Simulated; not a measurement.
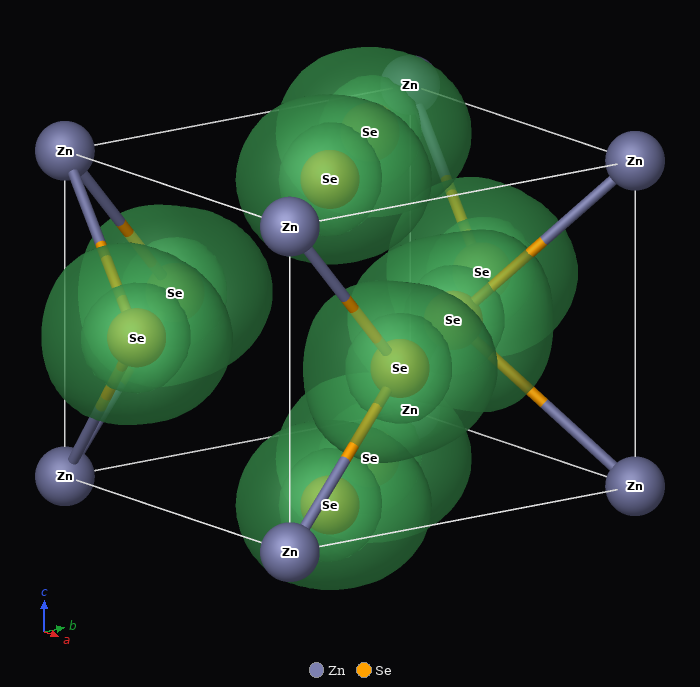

The picture shows: ZnSe5. Isosurface of the electron localisation function at 0.7 (green), seen slightly off an axis. Only the valence region is drawn (cores and ρ < 0.01 e/Å³ removed). Sticks mark near contacts.

Space group P-62m; a structure generated by program, which may or may not match a known phase.

The calculation used DFT PBE, scalar-relativistic, plane waves, PAW.

Q: What do the ELF domains correspond to?

A: The ELF exceeds this value in five regions wrapped around Se (the valence shell of each), counted in one cell of 6 atoms. Regions shared between cells count once.

Values along some short contacts:
Zn–Se (2.74 Å): the ELF is about 0.45 at the midpoint.

Q: Does the calculation give a band gap?

A: It is gapless in this calculation (a metal or semimetal).

Time and hardware: a run of the PBE cell relaxation behind this (6 atoms in its input) took 3.1 min (wall time) on one thread of Arm Neoverse V1, with a peak memory of 0.51 GiB. The host was shared, and the program was a development build.
